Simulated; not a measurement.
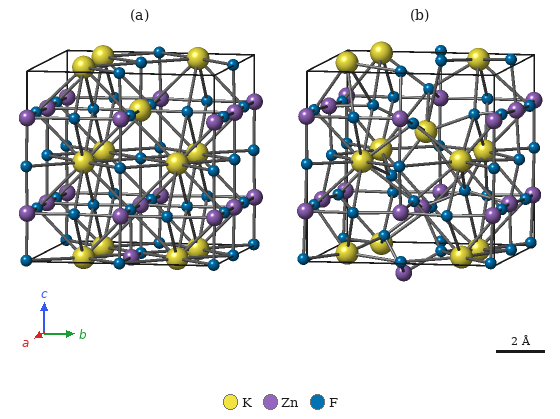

The structure of a defect cell of composition K$_{9}$Zn$_{8}$F$_{24}$ (cell charge +1) before (left) and after (right) a relaxation, at one scale.

A ball-and-stick model of the cell of the calculation (origin shifted), seen from a free direction.

Computed with an electronic-structure code, DFT, PBEsol, PAW, plane waves. Set-up: plane-wave cutoff 420 eV; k-point mesh 1 × 1 × 1; mesh shifted by (0.25, 0.25, 0.25); no spin polarisation; atoms relaxed in a fixed cell; force threshold 0.03 eV/Å; at most 80 steps.

Question: What changed between the two?

Answer: The energy falls by 8.364 eV per cell of the calculation in 21 geometry steps. The largest force component goes from 7.3 to 0.0068 eV/Å. The forces were under the threshold at step 15 (counted from 0), but the run went on from there. The largest move is that of an F atom, 1.51 Å roughly along [0 −2 −1]. Largest moves by element: F 1.51 Å, Zn 1.20 Å, K 1.10 Å. The cell doesn't change. Among the contacts that change: K–K 3.507 → 5.135 Å, F–Zn 3.467 → 1.949 Å, F–K 4.527 → 3.028 Å, F–Zn 3.508 → 2.024 Å. New near contacts form: F–K (4.53 → 3.03 Å), F–Zn (3.47 → 1.95 Å), F–Zn (3.51 → 2.02 Å). Near contacts open: F–K (2.84 → 4.23 Å), F–K (2.85 → 3.80 Å), F–K (2.87 → 3.80 Å), F–K (2.87 → 4.24 Å). Among the angles between lasting bonds that change: K–F–Zn 179.0° → 98.0°, F–Zn–F 177.5° → 102.0°, K–F–Zn 178.0° → 119.2°. The run took 93 s on 7 threads of Arm Neoverse-V2, peak memory 1.1 GiB.

Limits of the set-up: the periodic images lie only 8.1 Å apart, so the values are limited by the cell's size; the cell is charged, on a uniform background, and energies carry no finite-size correction.
